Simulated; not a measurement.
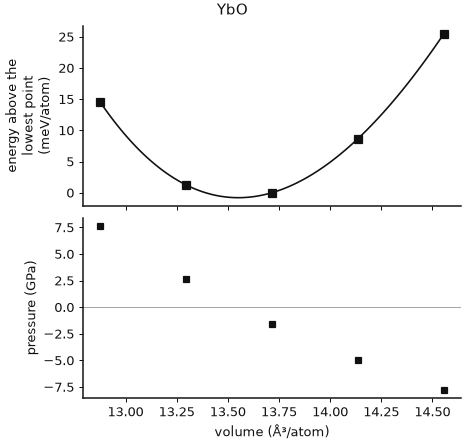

Plotted: energy above the lowest point and pressure against volume for YbO, space group Fm-3m (No. 225) (one of a set of cubic test structures, which need not be the stable phase).

How it was computed, with a development build: equation of state of a cubic crystal from periodic Kohn-Sham density functional theory without spin, third-order Birch-Murnaghan fit to the free energies; pressure corrected for the finite basis. Level: r2SCAN.

structure type rock salt; atoms in cell 2; space group number 225; lattice centring face-centred primitive; k mesh 12×12×12; occupation method Fermi–Dirac; occupation width 0.1 eV; wave cutoff 1050 eV; datasets hand-made PAW; density tolerance 1e−09 eV; bands 19; density cutoff ratio 8; search for lower states default; xc grid level 2.

What equilibrium volume and bulk modulus follow from the curve?

Answer. A third-order Birch–Murnaghan fit gives V0 = 13.55 Å³/atom, B0 = 131 GPa and B′ = 5.3.

How does the pressure vary with volume?

Answer. It falls from 7.6 GPa at volume 12.88 Å³/atom to −7.8 GPa at 14.56 Å³/atom, and changes sign near 13.56 Å³/atom.

Keep in mind: modest k-mesh, values are not fully converged in k; open f shell, state may not be the lowest.

The computed values:

```
volume (Å³/atom)  energy above the lowest point (meV/atom)  pressure (GPa)
           12.88                                      14.5             7.6
           13.30                                       1.3             2.6
           13.72                                       0.0            -1.5
           14.14                                       8.7            -5.0
           14.56                                      25.5            -7.8
```
